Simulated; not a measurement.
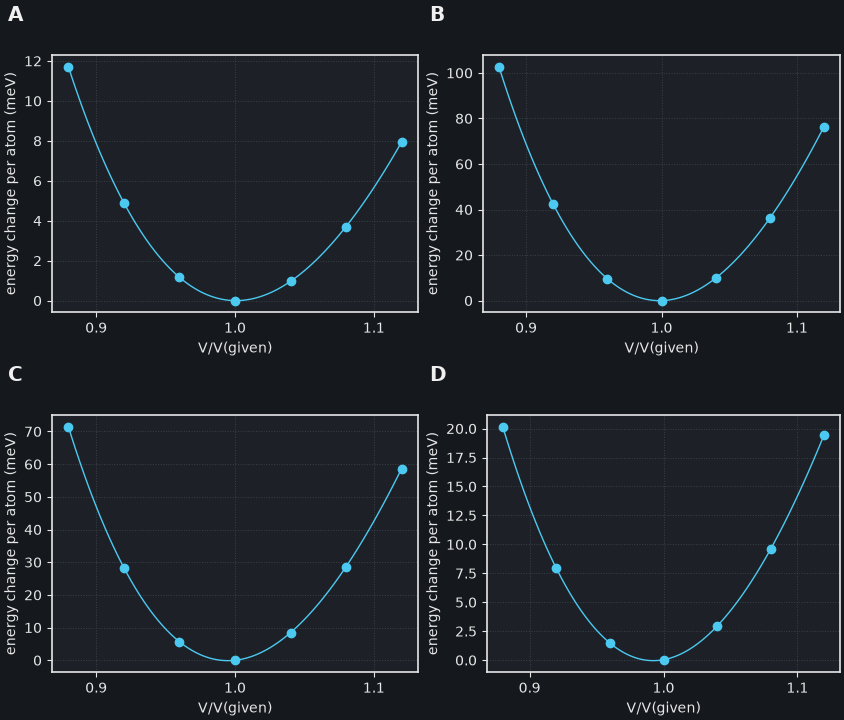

Each panel shows the energy change per atom against V/V(given) for one of these solids: Cs, P6/mmm (No. 191), 129.9 Å³/atom; Ta, Fd-3m (No. 227), 29.0 Å³/atom; Ti, Pm-3m (No. 221), 19.0 Å³/atom; Yb, Pm-3m (No. 221), 42.3 Å³/atom.

Calculation: plane-wave DFT, scalar-relativistic PAW made under PBE with cores redone for the functional, no dispersion; the given relaxed cell is scaled uniformly, energy at zero smearing counts from the unscaled cell, pressure at the given Fermi-Dirac smearing is positive in compression. Level: revPBE, no spin polarisation.

Match the panels to the solids.

Answer. A is Cs (energy change per atom from 0.00 meV to 11.70 meV, V0 130 Å³/atom, B0 1.63 GPa); B is Ta (energy change per atom from 0 meV to 103 meV, V0 28.96 Å³/atom, B0 67.5 GPa); C is Ti (energy change per atom from 0.00 meV to 71.39 meV, V0 18.9 Å³/atom, B0 75.5 GPa); D is Yb (energy change per atom from 0.00 meV to 20.13 meV, V0 41.94 Å³/atom, B0 10.5 GPa).

Timing: 28 timed runs behind this (revPBE equation of state) needed 0.51 to 7 s of wall time each (median 1.2 s), on 2 threads of Arm Neoverse V1 or Arm Neoverse V2 (where recorded). Some hosts were shared with other jobs. The program was a development build.
